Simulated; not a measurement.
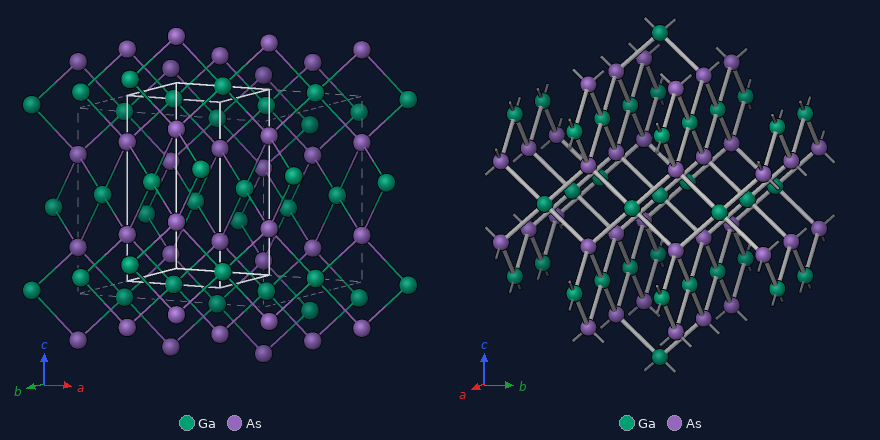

Left: the structure. Right: its underlying net. Nodes are coloured by element. Short stubs are edges that leave the cut-out.

The compound is GaAs (space group P4_2/mmc, No. 131), taken as coordinates from a relaxation with the program, DFT PBE, scalar-relativistic, plane waves, PAW; the starting structure was generated, so it need not be a known form of this composition.

Bonds are taken as As–Ga below 2.9 Å; no other contact counts. Atoms with one bond or none are removed and atoms with two bonds are replaced by edges, until no such atom is left.

The result is a binodal (4,4)-connected, three-periodic net: As is a 4-connected node; Ga is a 4-connected node, in the ratio 1:1. It is the pts net, known from cooperite, PtS. It is a single net, without interpenetration.

| node | links | point symbol | coordination sequence |
| --- | --- | --- | --- |
| As | 4 | 4^2.8^4 | 4 10 24 42 64 90 124 162 204 250 |
| Ga | 4 | 4^2.8^4 | 4 10 24 42 64 92 124 162 204 252 |

The PBE cell relaxation behind this (4 atoms in its input) took 2.5 min on one thread of AMD EPYC 7R43 (Zen 3), with a peak memory of 0.67 GiB. The host was shared, so the time is rough. The program was a development build.
